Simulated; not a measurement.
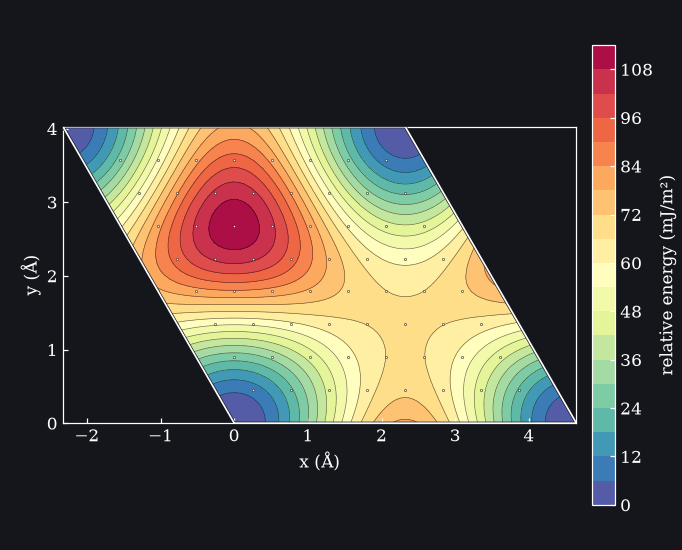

A bilayer of two InSb sheets of the honeycomb type (4 atoms in the cell). The upper layer of a bilayer is slid over the lower one; relaxed at each slide: nothing; the origin of the map has Sb4 above In1; the distance between the facing planes is held at 4.00 Å. Places are given modulo a cell vector. The map is drawn in real space over the plane of the slide. The scan uses a 9 × 9 grid; 19 points were computed and 62 follow by symmetry. Energies are in mJ/m², from the lowest grid point. At a held distance the lowest stacking need not be the one that binds best once the distance relaxes. Method: DFT PBE+D3(BJ), scalar-relativistic, plane waves, PAW. Settings: cutoff 420 eV, k-mesh 6×6×1, gaussian smearing 0.05 eV, no spin polarisation.

In the figure: filled contours, dots at the grid points, the outline of one cell of the plane. Between grid points the surface is interpolated.

The lowest grid point is at (0/9, 0/9) of the cell vectors. The highest grid point, (3/9, 6/9) of the cell vectors, lies 112 mJ/m² above the lowest. On the interpolated surface the easiest way out of the lowest well to its copy in the next cell or period passes a barrier of about 67 mJ/m². Facing atoms of the upper layer at the lowest point: Sb above In; at the highest: Sb above Sb of a deeper plane, the In behind them above In.

The upper layer is now turned by 180 degrees about the normal; all else is set up alike.

Question: What does this change do to the map?

Answer: The lowest place stays at (0/9, 0/9) of the cell vectors. The span from the lowest to the highest grid point shrinks from 112 to 60 mJ/m². The easiest pass out of the lowest well goes from about 67 to about 30 mJ/m² on the interpolated surfaces. In the new map: facing atoms of the upper layer at the lowest point: Sb above In, the In behind them above Sb; at the highest: Sb above Sb of a deeper plane.

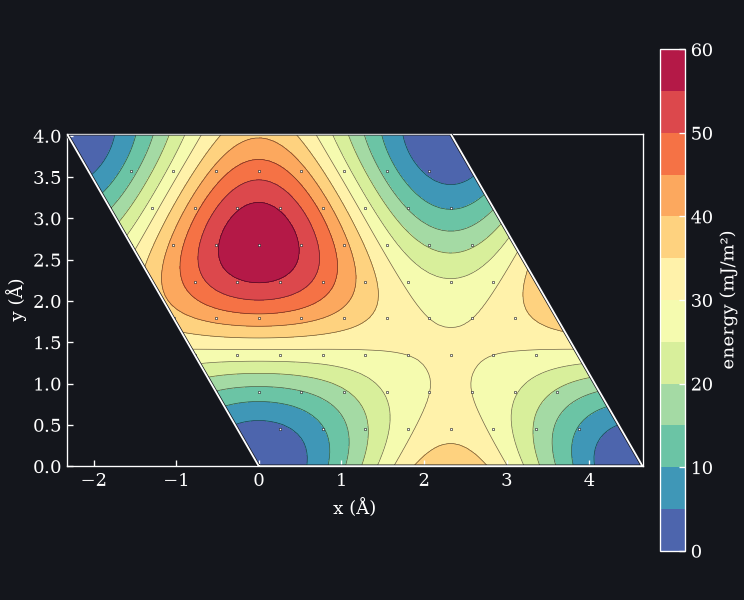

The map after the change, on a colour scale of its own. The picture shows filled contours, dots at the grid points, the outline of one cell of the plane. Between grid points the surface is interpolated.

PAW datasets: the set soft_1.

Timing: of two timed runs behind this (inputs of 4 atoms), the shorter needed 98 s of wall time and the longer 3.8 min, on one thread of AMD EPYC 9R45 (Zen 5) or Intel Xeon Platinum 8488C (Sapphire Rapids). Launch command: `dft run input.yaml --threads 1 --pin off --max-ram 3072MiB --backend cpu --events-out ev --progress --plain --runs-dir out`. The hosts were shared with other jobs. The program was a development build.
